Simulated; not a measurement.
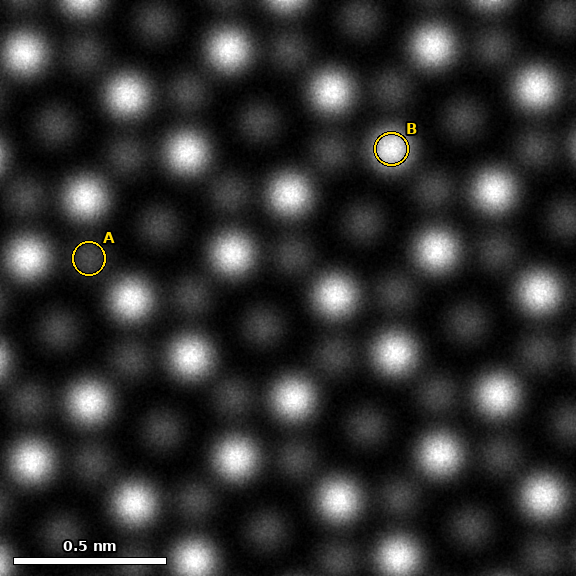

Z-contrast image of Al3Ni2 (P4/mbm, No. 127) along [001]. Simulated incoherent Z contrast: every atom adds Z^1.6 spread by a probe of 1.16 Å full width; channelling and multiple scattering are left out. The probe carries 15 % of its weight in a tail 2.5 times as wide. Shot noise was added. Model: the end point of a relaxation with DFT PBE, scalar-relativistic, plane waves, PAW; the starting structure was generated, so it need not be a known form of this composition.

> Assign the marked columns.

A: Al (1 Al per 2.94 Å along the beam; about 30 % of the brightest peak). B: Ni (1 Ni per 2.94 Å along the beam; the brightest kind). Brightness is counted from the darkest point of the image.

Timing: the PBE cell relaxation behind this (10 atoms in its input) took 11 min on one thread (processor not recorded). The program was a development build.
